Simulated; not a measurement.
Mg₂Cd₃Te₅

The calculation's input:

```
crystal:
  lattice:
    - [-2.32774, 2.32774, 16.3882923]
    - [2.32774, -2.32774, 16.3882923]
    - [2.32774, 2.32774, -16.3882923]
  atoms:
    - { symbol: Mg, position: [0.599595, 0.599595, 0.0] }
    - { symbol: Mg, position: [0.400405, 0.400405, 0.0] }
    - { symbol: Cd, position: [0.199231, 0.199231, 0.0] }
    - { symbol: Cd, position: [0.800769, 0.800769, 0.0] }
    - { symbol: Cd, position: [0.0, 0.0, 0.0] }
    - { symbol: Te, position: [0.25, 0.75, 0.5] }
    - { symbol: Te, position: [0.851776, 0.351776, 0.5] }
    - { symbol: Te, position: [0.449009, 0.949009, 0.5] }
    - { symbol: Te, position: [0.050991, 0.550991, 0.5] }
    - { symbol: Te, position: [0.648224, 0.148224, 0.5] }
basis:
  ecutwfc: 500
kpoints:
  mp_grid: { grid: [8, 8, 8] }
  band_path:
    path:
      - [[0.0, 0.0, 0.0], [0.0, 0.0, 0.5], [0.25, 0.25, 0.25], [0.0, 0.5, 0.0], [0.0, 0.0, 0.0], [0.5, 0.5, -0.5], [0.25504361, 0.74495639, -0.25504361]]
      - [[-0.25504361, 0.25504361, 0.25504361], [0.0, 0.0, 0.0]]
      - [[0.0, 0.0, 0.5], [-0.01008722, 0.01008722, 0.5]]
      - [[0.5, 0.5, -0.01008722], [0.5, 0.5, -0.5]]
    npoints: 14
hamiltonian:
  xc: r2scan
scf:
  occupations: { method: gaussian, width: 0.02 }
  n_extra_bands: 25
output:
  forces: true
  stress: true
  eigenvalues: true
  populations: true
  dos: { projected: true, de: 0.02, nscf_kmesh: { grid: [12, 12, 12] } }
  bader: true
  write_density: true
  write_potential: true
  elf: true
  volumetric_format: npy
```

Run with:

```sh
dft run input.yaml --threads 4 --pin off --max-ram 8192MiB --backend cpu --events-out ev --progress --plain --runs-dir out
```

Below, planes, directions and counts refer to the conventional cell (a = 4.66 Å, b = 4.66 Å, c = 32.78 Å, α = 90.00°, β = 90.00°, γ = 90.00°).

Space group I-4m2; a structure generated by program, which may or may not match a known phase.

These are results of DFT r2SCAN, scalar-relativistic, plane waves, PAW, not measurements.

The density is the valence pseudo-density of a PAW calculation; it isn't the true density close to the nuclei.

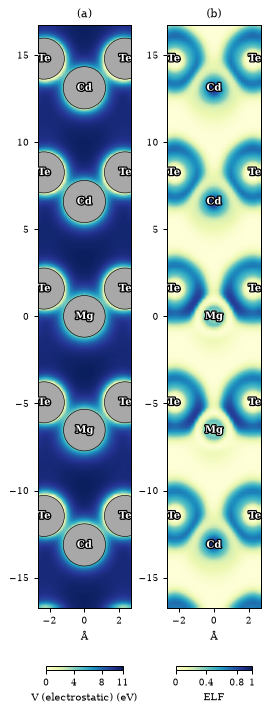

Figure 1. (a) electrostatic potential (local pseudopotential plus Hartree) felt by an electron; (b) electron localisation function on the (010) plane of the conventional cell. Grey discs cover the atomic cores in the potential map.

**What do the fields say about this system?**

The section cuts through Mg, Cd and Te sites. Mg–Te (2.82 Å): the ELF peaks at about 0.85 in the valence shell of Te, 1.4 Å from its nucleus, and is about 0.85 at the midpoint. Cd–Te (2.86 Å): the ELF is about 0.50 at the midpoint and 0.15 at its lowest between the atoms. The features right at Cd lie inside the PAW spheres, where the map follows smoothed inner orbitals and isn't to be read closely. Outside the cores the potential energy rises away from the atoms and is highest about 2.9 Å from the nearest atoms; its zero is arbitrary.

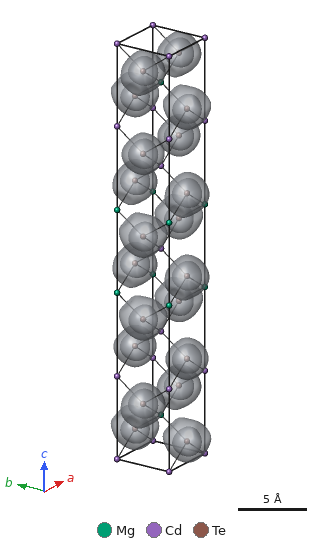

Figure 2. Isosurface of the ELF at 0.6 (grey), seen at an oblique angle. Core shells and regions of very low density are left out. Sticks mark near contacts.

**Identify the bonds, lone pairs and shells in this picture.**

The ELF exceeds this value in ten regions wrapped around Te (the valence shell of each), counted in one cell of 20 atoms. Regions shared between cells count once.

**Metal or insulator at this level of theory?**

It is gapped, with a Kohn–Sham gap of 1.7 eV on the k-point mesh (the band edges may lie off the mesh, which would make the gap smaller).

**Which way does charge flow, and how much by Bader's partition?**

Electrons move from Mg and Cd towards Te. Bader charges: Mg +1.60, Cd +0.63 and Te −1.12 to −0.63 e.

Run time: the r2SCAN single point behind this (10 atoms in its input) took 2.8 min of wall time on 4 threads of AMD EPYC 9R45 (Zen 5), with a peak memory of 5.4 GiB. The host was shared with other jobs. The program was a development build.
